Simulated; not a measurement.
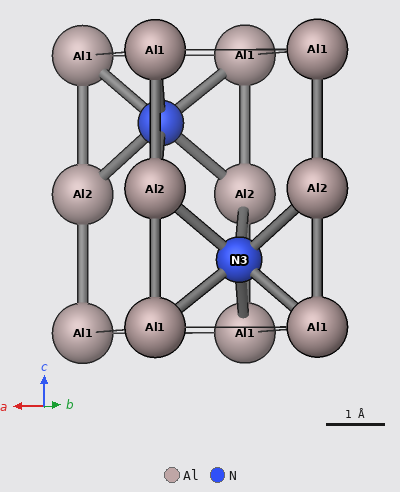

**Figure 1.** The structure (ball-and-stick view of the cell of the calculation, seen at an oblique angle; atoms are numbered from 1 in the order of the input). Near neighbours in the crystal (not all of them lie inside the picture): Al has 2 Al at 2.40 Å and 6 N at 2.02 Å; N has 6 Al at 2.02 Å.

# AlN: band-structure calculation

System: AlN (4 atoms in the cell).
Method: DFT, PBE, plane waves, PAW, no spin polarisation.

The structure was built on a prototype by a generator. The geometry comes from this level: r2SCAN (a point of a series of strains). It belongs to a series of runs on one base structure; here: hydrostatic strain -0.8%. Figures and captions count atoms from 1; the log counts them from 0 in places.

## Log
```
scf.n_extra_bands = 5 over 8 filled bands (N_el = 16.0): the run solves 13 bands
Engine: dft, aarch64-unknown-linux-gnu
Pseudopotentials: kind: paw
Pseudopotential: Al, paw, valence charge 3, recommended cutoff 420 eV (normal), Al.paw
Pseudopotential: N, paw, valence charge 5, recommended cutoff 420 eV (normal), N.paw
Functional definition: PBE
  parameter kappa = 0.804
  parameter beta = 0.06672455060314922
  exchange = pbe_x(kappa = kappa, mu = beta*pi^2/3)
  correlation = pbe_c(beta = beta)
Crystal: 4 atoms, lattice volume = 32.863 Å³
Basis set: ecut = 420 eV, 653 PW (Γ), exchange–correlation on 40×40×72 points (8 copies of the dense FFT grid, shifted against one another)
Bands: 13, of which v1, the nominal top of the filled ones, is band 8 counted from 1 (7 counted from 0)
Symmetry: 24 space group operations
Space group: P63/mmc (ITA 194), of the structure as read, at distance tolerance 3.2e-5 Å
k-points: 76 of 864
Non-local potential: Al, projectors of the file, l = 0: 2, l = 1: 2, l = 2: 1
Non-local potential: N, projectors of the file, l = 0: 2, l = 1: 2, l = 2: 1
PAW form: soft (Blöchl's): semilocal exchange-correlation on the pseudo side does not see the compensation charge
PAW one-centre angular grid: Al, 110 points (default); XC on 64 Gauss nodes
PAW one-centre angular grid: N, 110 points (default); XC on 64 Gauss nodes
Initial density: superposition of atomic densities (neutral atoms: chi_scale 0, normalization atom), corrected by the library's trained network
Initial wavefunctions: pseudopotential atomic-orbital guess
Functional: x = pbe(κ = 0.804, μ = 0.2195149727645171), c = pbe(β = 0.06672455060314922)
SCF iter   1: F=—  HF=-1847.135024 eV  |F-HF|=—  |Δ(HF+E_count)|=         —  Δρ=4.08e-3  dr2=4.52e-3  ethr=1.77e-3  ⟨swp⟩=6.2  Hψ=6662  notcnv=0
preconditioner: auto → none  [insulator: Δε(μ)=5.044 eV  Ē_g=15.183 eV  σ=0.020 eV  W_gap=1.00  n_scr=2 (ndim 8)  ℏωp=25.9 eV  f_vac=0.000  D(μ)=0.00/eV (n_scr^D=0)  ε∞_Penn≈3.9]
SCF iter   2: F=—  HF=-1847.133926 eV  |F-HF|=—  |Δ(HF+E_count)|=   1.10e-3  Δρ=1.28e-3  dr2=3.06e-4  ethr=2.83e-5  ⟨swp⟩=2.7  Hψ=2297  notcnv=0  defer=75
SCF iter   3: F=—  HF=-1847.133963 eV  |F-HF|=—  |Δ(HF+E_count)|=   3.70e-5  Δρ=3.31e-4  dr2=1.19e-5  ethr=1.91e-6  ⟨swp⟩=2.6  Hψ=1547  notcnv=0  defer=75
SCF iter   4: F=—  HF=-1847.133992 eV  |F-HF|=—  |Δ(HF+E_count)|=   2.91e-5  Δρ=1.82e-5  dr2=4.97e-8  ethr=7.42e-8  ⟨swp⟩=2.0  Hψ=1520  notcnv=0  defer=75
iter 5 did not close the SCF: its close was put off for the readings that it lacked (scf_convergence_deferred on its scf_iter line)
SCF iter   5: F=-1847.133992 eV  HF=-1847.133992 eV  |F-HF|=1.65e-10  |Δ(HF+E_count)|=   6.28e-8  Δρ=2.62e-6  dr2=1.30e-9  ethr=3.11e-10  ⟨swp⟩=2.0  Hψ=1481  notcnv=0  defer=75
SCF iter   6: F=-1847.133992 eV  HF=-1847.133992 eV  |F-HF|=7.28e-12  |Δ(HF+E_count)|=  2.27e-10  Δρ=3.76e-7  dr2=2.32e-11  ethr=8.13e-12  ⟨swp⟩=7.3  Hψ=6159  notcnv=0
SCF 1 converged in 6 iterations: F = -1847.133992 eV  dr2 = 2.32e-11
  greatest PAW one-centre occupation: 0.785 electrons in one spin orbital (limit 2), on the N atom at site 3 (counted from 0), in its partial waves of l = 0
```

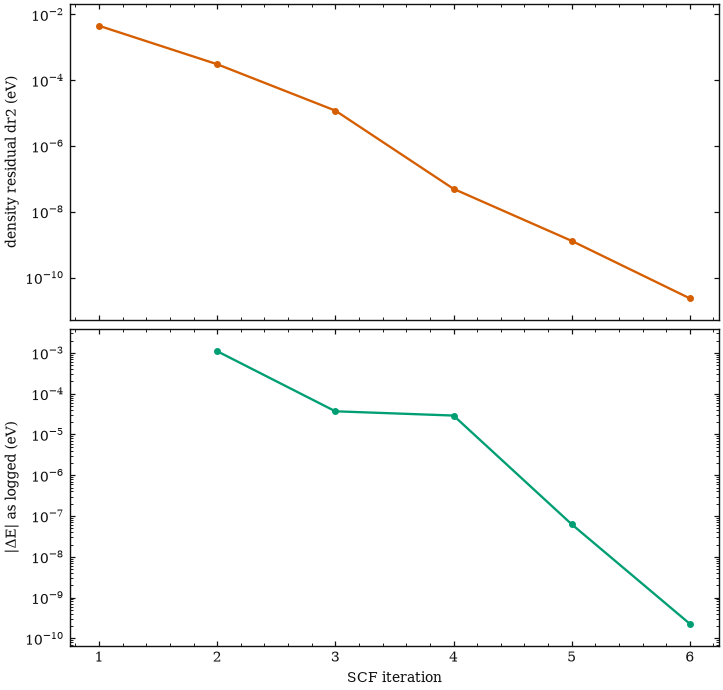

**Figure 2.** Convergence of the self-consistent field: density residual dr2 and size of the energy change against the SCF iteration. The residual falls at every step.

```
NSCF: frozen V_eff on 7 k-points
SCF converged after 6 iterations
Free energy (F): -1847.133992 eV
Harris-Foulkes:  -1847.133992 eV  (|F-HF|=7.28e-12)
Internal energy: -1847.133992 eV  (E = F + TS)
E sigma→0 (E₀):  -1847.133992 eV
Fermi energy:    13.919159 eV
--- Per-component energies (eV) ---
  E_band       = 77.434460
  E_kinetic    = 327.023582
  E_local      = -337.991002  (includes V_loc(G=0)·N_el)
  E_nonlocal   = 109.305991
  E_hartree    = 122.780755
  E_xc         = -206.744952
  E_vxc        = -220.236088  (∫ρ·V_xc dr)
  E_paw        = -1190.014983  (= ΣΔE_a)
  E_vpaw       = -46.229680  (= ΣTr[D̂ρ^β])
  E_aug_tail   = 0.000195  (compensation charges beyond the density's cutoff)
  E_ewald      = -671.493578
  E_smearing   = -0.000000  (= −TS)
  E_closure    = -0.000000  (closes the sum)
  Σ components = -1847.133992   (vs F -1847.133992, Δ=0.00e0)
--- Forces (eV/Å), atoms counted from 1 ---
  atom   1  Al    -0.00000000     0.00000000     0.00000000
  atom   2  Al    -0.00000000    -0.00000000     0.00000000
  atom   3  N      0.00000000     0.00000000     0.00000000
  atom   4  N     -0.00000000    -0.00000000     0.00000000
  max |Σ_I F_I| component: 3.70e-17 eV/Å
--- Stress (GPa, compression-positive) ---
       11.925215       0.000000       0.000000
       -0.000000      11.925215       0.000000
        0.000000       0.000000      14.612723
  P = ⅓ Tr σ = 12.8211 GPa (128.211 kbar)
--- Band table (eV; the first three rows and the last of 76) ---
  k-point 0: bands = ["-6.3284", "-3.3255", "2.6425", "10.4840", "10.4840", "10.8160", "11.3834", "11.3834", "16.8885", "17.9431", "20.3504", "24.0525", "24.0525"]
  k-point 1: bands = ["-6.1951", "-3.6692", "3.2091", "10.0420", "10.5412", "10.5412", "11.3200", "11.3200", "17.3722", "18.0045", "20.4883", "23.7542", "23.7542"]
  k-point 2: bands = ["-5.8038", "-4.4140", "4.6077", "8.3425", "10.6991", "10.6991", "11.1491", "11.1491", "18.0587", "18.1530", "21.0320", "23.0486", "23.4449"]
  k-point 75: bands = ["-2.1481", "-2.1481", "4.9476", "4.9476", "5.1252", "5.1252", "9.7070", "9.7070", "18.0209", "18.0209", "20.6200", "20.6200", "23.3129"]
```

## File rho_z.tsv
```
# z_ang	rho[e/angstrom^3]
# format = dft-planar-average/11
# lattice	2.810756860	0.000000000	0.000000000
# lattice	-1.405378430	2.434186845	0.000000000
# lattice	0.000000000	0.000000000	4.803250956
# sites	4
# site	13	0.000000000	0.000000000	0.000000000
# site	13	0.000000000	0.000000000	2.401625478
# site	7	0.000000000	1.622791230	1.200812739
# site	7	1.405378430	0.811395615	3.602438217
0.000000	1.908642e-1
0.133424	2.023644e-1
0.266847	2.372462e-1
0.400271	2.974346e-1
0.533695	3.850375e-1
0.667118	5.005776e-1
0.800542	6.346381e-1
0.933965	7.578629e-1
1.067389	8.385334e-1
1.200813	8.652953e-1
1.334236	8.385334e-1
1.467660	7.578629e-1
1.601084	6.346381e-1
1.734507	5.005776e-1
1.867931	3.850375e-1
2.001355	2.974346e-1
2.134778	2.372462e-1
2.268202	2.023644e-1
2.401625	1.908642e-1
2.535049	2.023644e-1
2.668473	2.372462e-1
2.801896	2.974346e-1
2.935320	3.850375e-1
3.068744	5.005776e-1
3.202167	6.346381e-1
3.335591	7.578629e-1
3.469015	8.385334e-1
3.602438	8.652953e-1
3.735862	8.385334e-1
3.869285	7.578629e-1
4.002709	6.346381e-1
4.136133	5.005776e-1
4.269556	3.850375e-1
4.402980	2.974346e-1
4.536404	2.372462e-1
4.669827	2.023644e-1
```

## File v_z.tsv
```
# z_ang	v_es[eV]	v_tot[eV]
# format = dft-planar-average/11
# xc	pbe
# density_cutoff_ev	1680
# datasets	Al=:simpson_from_first_knot:soft	N=:simpson_from_first_knot:soft
# lattice	2.810756860	0.000000000	0.000000000
# lattice	-1.405378430	2.434186845	0.000000000
# lattice	0.000000000	0.000000000	4.803250956
# sites	4
# site	13	0.000000000	0.000000000	0.000000000
# site	13	0.000000000	0.000000000	2.401625478
# site	7	0.000000000	1.622791230	1.200812739
# site	7	1.405378430	0.811395615	3.602438217
0.000000	4.666554e0	-6.574193e0
0.133424	4.714894e0	-6.551855e0
0.266847	4.834894e0	-6.485748e0
0.400271	5.083435e0	-6.311397e0
0.533695	5.206552e0	-6.347561e0
0.667118	4.905698e0	-7.067266e0
0.800542	4.266524e0	-8.281425e0
0.933965	3.397467e0	-9.571248e0
1.067389	2.577876e0	-1.062624e1
1.200813	2.232756e0	-1.105512e1
1.334236	2.577876e0	-1.062624e1
1.467660	3.397467e0	-9.571248e0
1.601084	4.266524e0	-8.281425e0
1.734507	4.905698e0	-7.067266e0
1.867931	5.206552e0	-6.347561e0
2.001355	5.083435e0	-6.311397e0
2.134778	4.834894e0	-6.485748e0
2.268202	4.714894e0	-6.551855e0
2.401625	4.666554e0	-6.574193e0
2.535049	4.714894e0	-6.551855e0
2.668473	4.834894e0	-6.485748e0
2.801896	5.083435e0	-6.311397e0
2.935320	5.206552e0	-6.347561e0
3.068744	4.905698e0	-7.067266e0
3.202167	4.266524e0	-8.281425e0
3.335591	3.397467e0	-9.571248e0
3.469015	2.577876e0	-1.062624e1
3.602438	2.232756e0	-1.105512e1
3.735862	2.577876e0	-1.062624e1
3.869285	3.397467e0	-9.571248e0
4.002709	4.266524e0	-8.281425e0
4.136133	4.905698e0	-7.067266e0
4.269556	5.206552e0	-6.347561e0
4.402980	5.083435e0	-6.311397e0
4.536404	4.834894e0	-6.485748e0
4.669827	4.714894e0	-6.551855e0
```

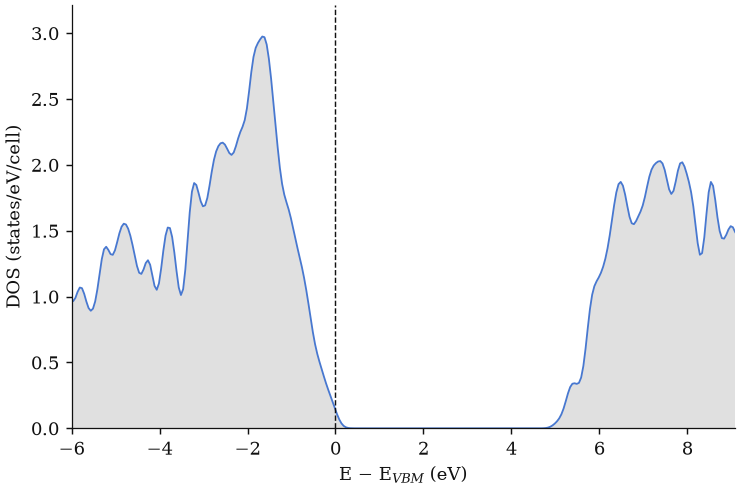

**Figure 3.** Density of states (the curve is built from the levels of the k mesh with Gaussians 0.3 eV wide, which also blur the band edges), with energies from the valence-band top. There is a gap of 5.09 eV on the k-point mesh. Small ripples come from the finite k-point mesh.

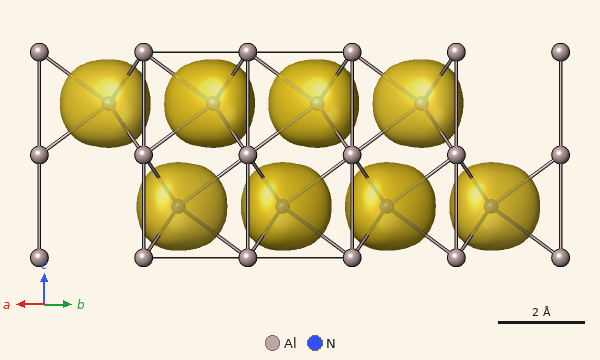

**Figure 4.** Isosurface of the valence charge density (pseudo) at 0.4 e/Å³ (yellow), seen along [110]. Sticks mark near contacts. The outline is the cell set on symmetry axes. At this value the density breaks into separate islands; it holds about 70 % of the electrons treated as valence. It is pinched off along the Al–Al (2.40 Å) contacts. On the grid the lowest density along these lines, outside the cores, is 0.46 e/Å³ (Al–N, 2.02 Å) and 0.24 e/Å³ (Al–Al, 2.40 Å). The fields are those of the smooth PAW valence density.

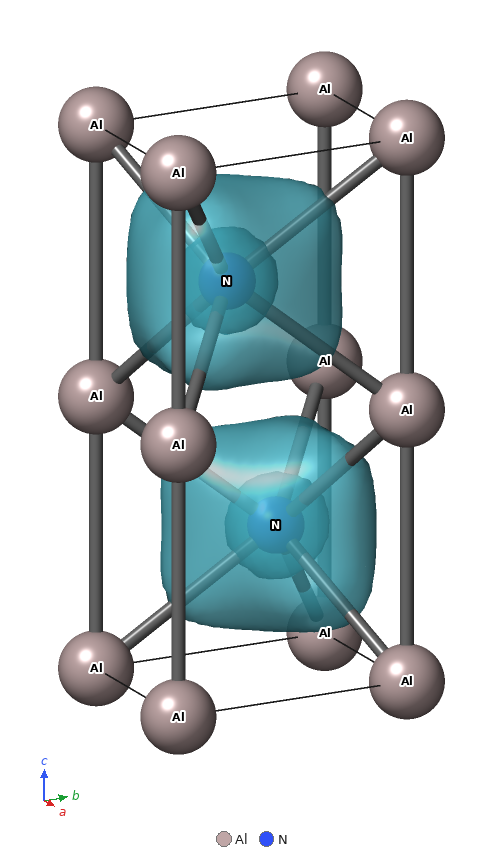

**Figure 5.** Isosurface of the ELF at 0.7 (cyan), seen slightly off an axis. Core shells and regions of very low density are left out. Sticks mark near contacts. The outline is the cell set on symmetry axes. Values along some short contacts: Al–N (2.02 Å): the ELF is about 0.80 at the midpoint. Al–Al (2.40 Å): the ELF is about 0.25 at the midpoint.

This output came from the following input.

## The input
```yaml
crystal:
  lattice:
    - [2.8107568602, 0.0, 0.0]
    - [-1.4053784301, 2.4341868448, 0.0]
    - [0.0, 0.0, 4.8032509557]
  atoms:
    - { symbol: Al, position: [0.0, 0.0, 0.0] }
    - { symbol: Al, position: [0.0, 0.0, 0.5] }
    - { symbol: "N", position: [0.3333333333, 0.6666666667, 0.25] }
    - { symbol: "N", position: [0.6666666667, 0.3333333333, 0.75] }
kpoints:
  mp_grid: { grid: [12, 12, 6] }
  band_path:
    path:
      - [0.0, 0.0, 0.0]
      - [0.5, 0.0, 0.0]
      - [0.3333333333, 0.3333333333, 0.0]
      - [0.0, 0.0, 0.5]
      - [0.5, 0.0, 0.5]
      - [0.3333333333, 0.3333333333, 0.5]
      - [0.0, -0.5, 0.317708]
    npoints: 1
hamiltonian:
  xc: pbe
scf:
  occupations: { method: fermi_dirac, width: 0.02 }
  n_extra_bands: 5
output:
  forces: true
  stress: true
  eigenvalues: true
  write_density: true
  write_potential: true
  elf: true
  volumetric_format: npy
```

Command:
```bash
dft run input.yaml --threads 4 --pin off --max-ram 3686MiB --backend cpu --events-out ev --progress --plain --runs-dir out
```

## Results in brief

- outcome: converged
- space group (tolerance 0.01 Å): P6₃/mmc (194)
- electrons treated: 16
- free energy: −1847.1340 eV
- Fermi energy: 13.919 eV
- gap on the k-point mesh: 5.09 eV
- pressure: 12.82 GPa
- largest force (length of the vector): under 0.001 eV/Å
- hardware: 4 threads of an Arm (aarch64) CPU, shared host
- wall time: 1.6 s (CPU time 5 s)
- peak memory: 0.31 GiB

The cell is under a pressure of 12.8 GPa at this level, so it is not at its volume of zero pressure.
